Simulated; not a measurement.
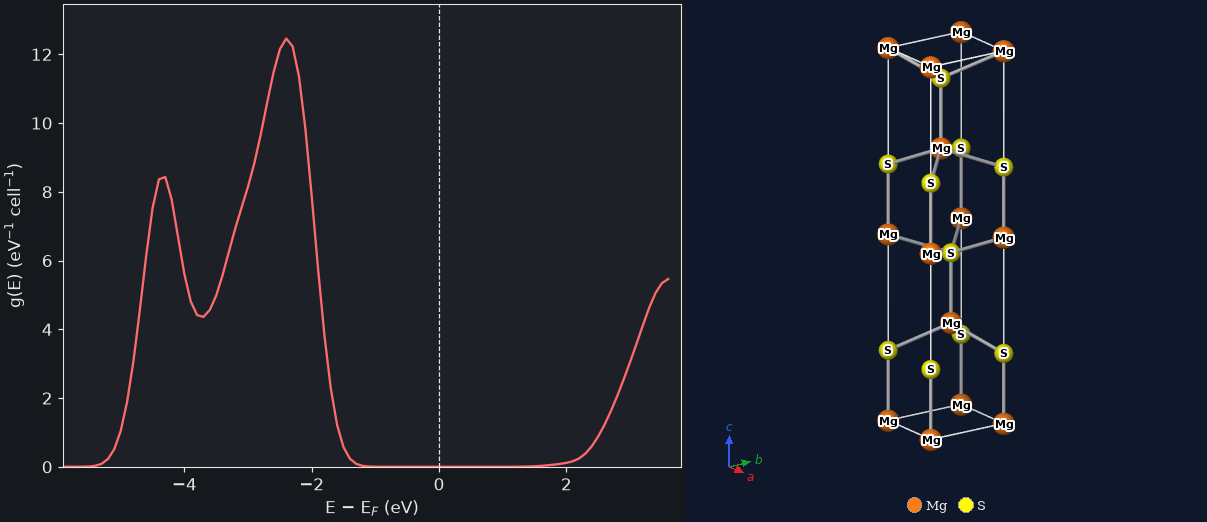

Density of states, beside the structure. Energies are counted from the Fermi level. The DOS curve is built from the levels of the k mesh with Gaussians 0.55 eV wide, which also blur the band edges; ripples of that width can come from the mesh.

Structure: MgS, space group P6_3mc (No. 186), 8 atoms in the cell, relaxed with r2SCAN; a = 4.015 Å, c = 13.002 Å (hexagonal axes).

Method: PBE, built-in PAW set, no spin polarisation, no spin-orbit coupling, 12×12×2 k mesh, 420 eV cutoff, Fermi-Dirac smearing of 0.02 eV.

### Metal or insulator, going by the density of states?

There is a gap; over the k points computed it is 3.47 eV (direct to within 0.02 eV).

### Where is the tallest peak of the filled states in the window?

Within the window shown, the tallest peak of the filled states lies 0.7 eV under the valence-band top, at about 12 states per eV and cell.

LDA, GGA and most meta-GGA functionals understate gaps. The usual form of MgS is rocksalt.

Timing: the PBE band structure behind this (8 atoms in its input) took 17 s of wall time on 2 threads of AMD EPYC 7R13 (Zen 3). The command was `dft run input.yaml --threads 2 --pin off --max-ram 29491MiB --backend cpu --events-out ev --progress --plain --runs-dir out`. The host was shared, and the program was a development build.
